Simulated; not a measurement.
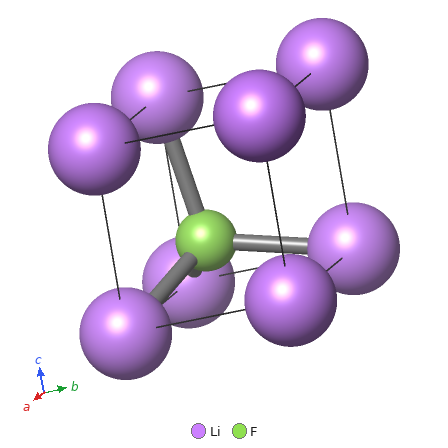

System: LiF, space group F-43m (No. 216) (cell built by us, not taken from a database). The picture shows the cell.

Input file:
```
crystal:
  lattice:
    - [0.0, 2.0945, 2.0945]
    - [2.0945, 0.0, 2.0945]
    - [2.0945, 2.0945, 0.0]
  atoms:
    - { symbol: Li, position: [0.0, 0.0, 0.0] }
    - { symbol: F, position: [0.25, 0.25, 0.25] }
basis:
  ecutwfc: 500
kpoints:
  mp_grid: { grid: [10, 10, 10] }
hamiltonian:
  xc: r2scan
  dispersion: d3bj
scf:
  occupations: { method: fixed }
output:
  forces: true
  stress: true
  eigenvalues: true
  polarization: {}
elastic:
  mode: relaxed_ion
  stencil: two_point
```

Run as:
```bash
dft run input.yaml --threads 1 --pin off --max-ram 2560MiB --backend cpu --events-out ev --progress --plain --runs-dir out
```

Calculation: proper piezoelectric stress tensor of an insulator from Berry phases at small strains, Voigt columns xx yy zz yz xz xy, Cartesian axes of the cell vectors; plane waves with PAW datasets, Γ-centred k mesh. Level: r2SCAN with D3(BJ), no spin polarisation.

- wave cutoff: 500 eV
- k mesh: 10×10×10
- occupations: fixed
- pressure: 3.5 GPa
- ions: relaxed
- strain amplitude: 0.002

Predict the piezoelectric tensor e in Voigt notation.

The largest components, equal in size at 0.633 C/m², are e14, e25 and e36. Three components exceed 1 % of the largest: e14 = 0.633, e25 = 0.633, e36 = 0.633 C/m².

```tsv
	xx	yy	zz	yz	xz	xy
x	0.000	0.000	0.000	0.633	0.000	0.000
y	0.000	0.000	0.000	0.000	0.633	0.000
z	0.000	0.000	0.000	0.000	0.000	0.633
```

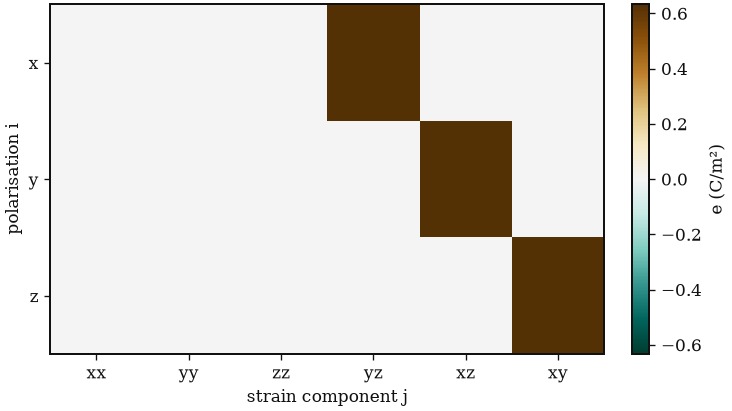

Caveats: dispersion damping borrowed.

The r2SCAN+D3(BJ) elastic-constant run behind this (2 atoms in its input) took 2 min (wall time) on one thread of Arm Neoverse N1, with a peak memory of 0.45 GiB. The host was shared, so the time is rough. The program was a development build.
